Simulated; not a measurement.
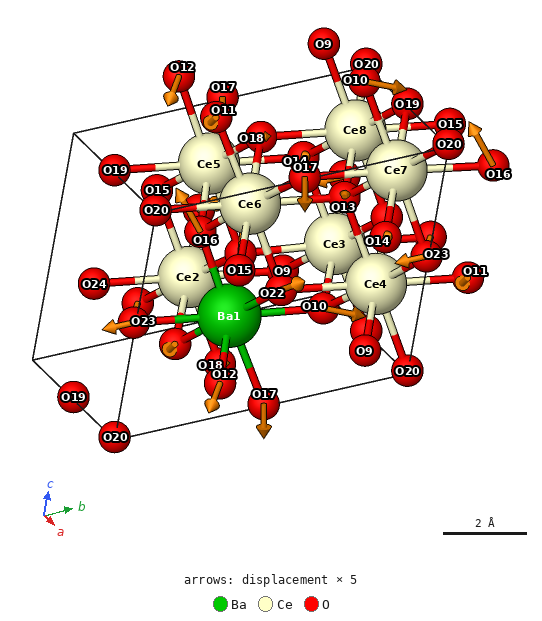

This is a relaxation of a defect cell of composition BaCe₇O₁₆. The starting structure is drawn; orange arrows show the displacements, 5 times their true length.

The picture is a ball-and-stick view of the cell of the calculation, reduced to other axes (origin shifted), seen slightly off an axis. Lengths and directions refer to the drawn axes.

Method: DFT r2SCAN, scalar-relativistic, plane waves, PAW. Settings: plane-wave cutoff 500 eV; k-point mesh 2 × 2 × 2; occupations gaussian; smearing width 0.02 eV; no spin polarisation; atoms relaxed in a fixed cell; force threshold 0.03 eV/Å; at most 40 steps.

> Which element moves most?

Oxygen: up to 0.26 Å, against 0.04 Å for barium.

> What happened in the run?

The energy falls by 1.663 eV per cell of the calculation in 3 geometry steps. Largest force component: 1.8 eV/Å at the start, 0.01 eV/Å at the end. The largest move is that of an O atom, 0.26 Å roughly along [−3 1 1]. By element the largest moves are O 0.26 Å, Ba 0.04 Å. Ce stays in place. The cell doesn't change. Some distances before and after: Ba–O 2.270 → 2.554 Å, Ba–O 2.340 → 2.554 Å, Ba–O 2.362 → 2.554 Å, Ba–O 2.389 → 2.554 Å. Bond angles that change, for instance: Ba–O–Ce 112.2° → 104.8°, Ce–O–Ce 107.1° → 113.7°, Ba–O–Ce 110.7° → 104.8°.

Limits of the set-up: the k-point mesh may be coarse for a cell with partly filled bands; the periodic images lie only 7.7 Å apart, so the values are limited by the cell's size; 4f states are treated without a Hubbard U.

Timing: the r2SCAN relaxation behind this (24 atoms in its input) took 91 s of wall time on 8 threads of Intel Xeon at 2.7 GHz, with a peak memory of 2.9 GiB. Command: `dft run input.yaml --threads 8 --pin off --max-ram 14336MiB --backend cpu --events-out ev --progress --plain --runs-dir out`. The host was shared, and the program was a development build.
